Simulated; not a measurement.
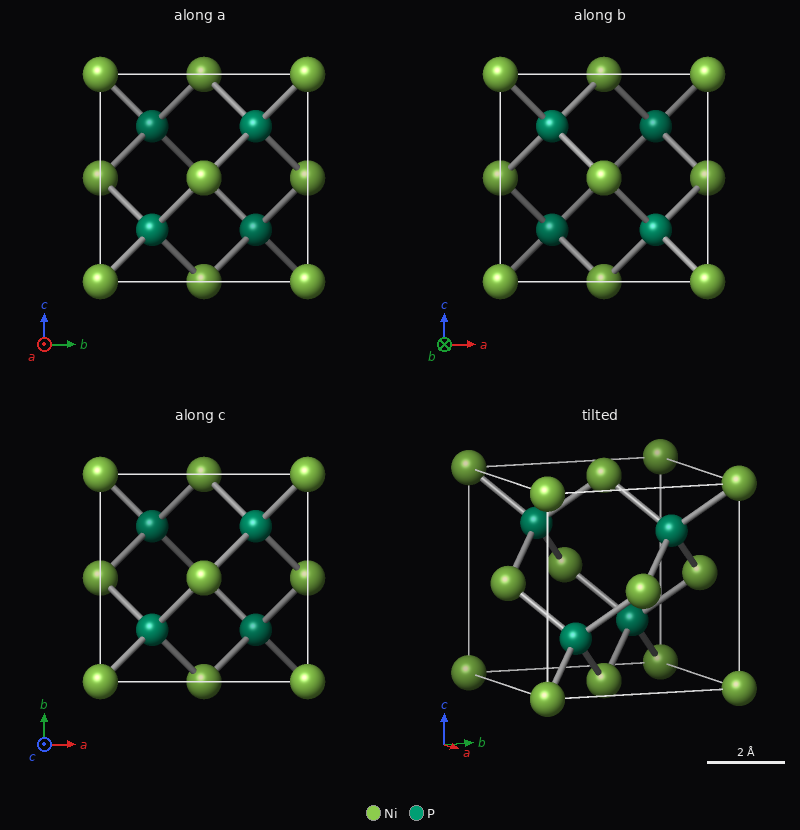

Shown here is a ball-and-stick view of the crystal, taken along the a axis, along the b axis, along the c axis and slightly off an axis. The conventional unit cell is outlined; an atom on or near a face, edge or corner is repeated at each equivalent position.

Lattice parameters: a = 5.3961 Å, b = 5.3961 Å, c = 5.3961 Å, α = 90.000°, β = 90.000°, γ = 90.000°.

> Record the structure as a CIF with its space group and independent sites.

```cif
data_structure
_symmetry_space_group_name_H-M 'F -4 3 m'
_symmetry_Int_Tables_number 216
_cell_length_a 5.3961
_cell_length_b 5.3961
_cell_length_c 5.3961
_cell_angle_alpha 90.000
_cell_angle_beta 90.000
_cell_angle_gamma 90.000
_cell_volume 157.12
loop_
_atom_site_label
_atom_site_type_symbol
_atom_site_symmetry_multiplicity
_atom_site_Wyckoff_symbol
_atom_site_fract_x
_atom_site_fract_y
_atom_site_fract_z
_atom_site_occupancy
Ni1 Ni 4 a 0.0000 0.0000 0.0000 1
P1 P 4 d 0.2500 0.2500 0.7500 1
```

The model is a generated cell, made by putting these elements into a known structure type (the compound may or may not exist in this form); its atoms and cell weren't optimised. It was run through an electronic-structure code as a DFT input.

At this level of theory the cell isn't at rest (stretched, at -15 GPa), so its distances can differ from those at equilibrium, the more so the softer the solid.

Run time: the run behind this (2 atoms in its input) took 54 s of wall time on one thread (processor not recorded). The program was a development build.
